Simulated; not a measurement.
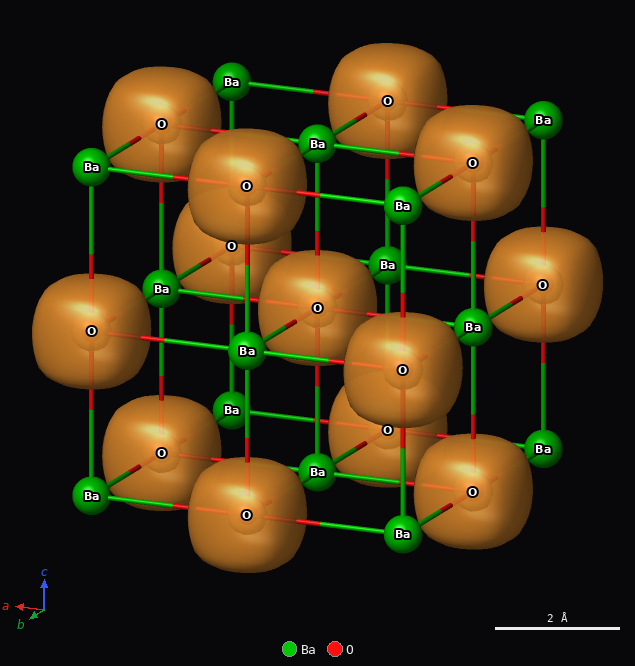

Figure 1: BaO. Isosurface of the electron localisation function at 0.65 (orange), seen at an oblique angle. Core shells and regions of very low density are left out. Sticks mark near contacts.

Space group Fm-3m; started from the rocksalt prototype, which need not be the ambient phase.

All numbers below come from DFT, r2SCAN, plane waves, PAW.

In a PAW calculation such maps are meaningful between the atoms, not at the nuclei.

> Identify the bonds, lone pairs and shells in this picture.

The surface consists of four regions wrapped around O (the valence shell of each), counted in one cell of 8 atoms. Any copies at cell faces, edges or corners count once.

Values along some short contacts:
Ba–O (2.77 Å): the ELF is about 0.15 at the midpoint; a largely ionic contact.

> Metal or insulator at this level of theory?

It is gapped, with a Kohn–Sham gap of 2.4 eV on the k-point mesh, an upper bound to the gap of this method.

Timing: the r2SCAN single point behind this (2 atoms in its input) took 1.5 s of wall time on 2 threads of AMD EPYC 7R13 (Zen 3), with a peak memory of 0.56 GiB. The host was shared with other jobs. The program was a development build.
